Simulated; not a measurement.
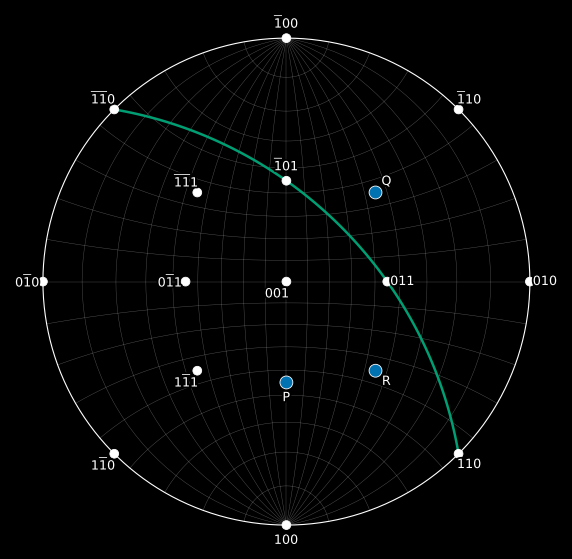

Crystal: CePd3, the input geometry of an electronic-structure calculation (not necessarily at equilibrium); the starting structure was generated, so it need not be a known form of this composition. Stereographic projection of plane normals (upper hemisphere) centred on (0 0 1). All values are computed from the atomic coordinates in the standard setting (tolerance 0.002 Å).

a = 4.088 Å, b = 4.088 Å, c = 4.088 Å, α = 90.00°, β = 90.00°, γ = 90.00°.

Index the poles marked P, Q, R.

Answer. P is (1 0 1), 45.0° from the centre; Q is (−1 1 1), 54.7° from the centre; R is (1 1 1), 54.7° from the centre.

Which zone does the coloured great circle trace?

Answer. The zone [1 −1 1]: its poles satisfy h − k + l = 0.

What is the angle between the normals of (1 1 0) and (−1 1 1), and what are their d_hkl = 1/|g|?

Answer. 90.0°; d = 2.891 Å and 2.360 Å.

Time and hardware: the calculation behind this (4 atoms in its input, 2 SCF iterations) needed 19 s on 4 threads (processor not recorded). The program was a development build.
